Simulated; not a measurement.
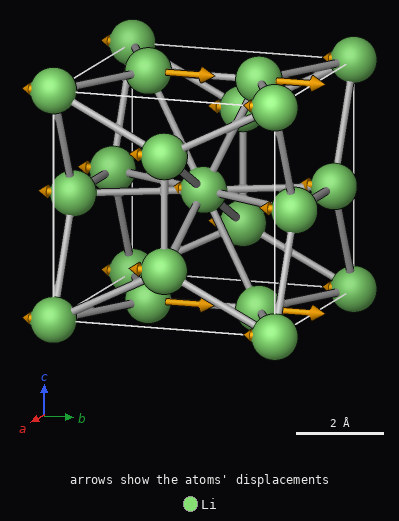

The lowest optical mode of crystalline Li (a generated structure), space group Pm-3n (No. 223), at the zone centre. The orange arrows give the relative displacements of the atoms. Style: ball-and-stick. Shown: the cell of the calculation, slightly off an axis.

Method: DFT PBE, scalar-relativistic, plane waves, PAW. Set-up: plane-wave cutoff 420 eV; k-point mesh 8 × 8 × 8; occupations fermi dirac; smearing width 0.15 eV; no spin polarisation.

The frequencies depend somewhat on the k-mesh and the smearing.

Is the structure stable against all modes at this point?

Yes: this softest mode has a real frequency, and so have all others here. That speaks for this wave vector alone: the rest of the zone isn't judged here. This is the T₁u mode (triply degenerate; one member of the set is drawn) at 132 cm⁻¹, the lowest optical level, infrared-active by symmetry. All motion is along b. In this calculation the crystal has no gap, so free carriers would screen its infrared response.

Run time: the PBE phonon run behind this needed 37 s of wall time on 4 threads of Arm Neoverse V1, with a peak memory of 1.6 GiB. Command: `dft run input.yaml --threads 4 --pin off --max-ram 8192MiB --backend cpu --events-out ev --progress --plain --runs-dir out`. The host was shared, and the program was a development build.
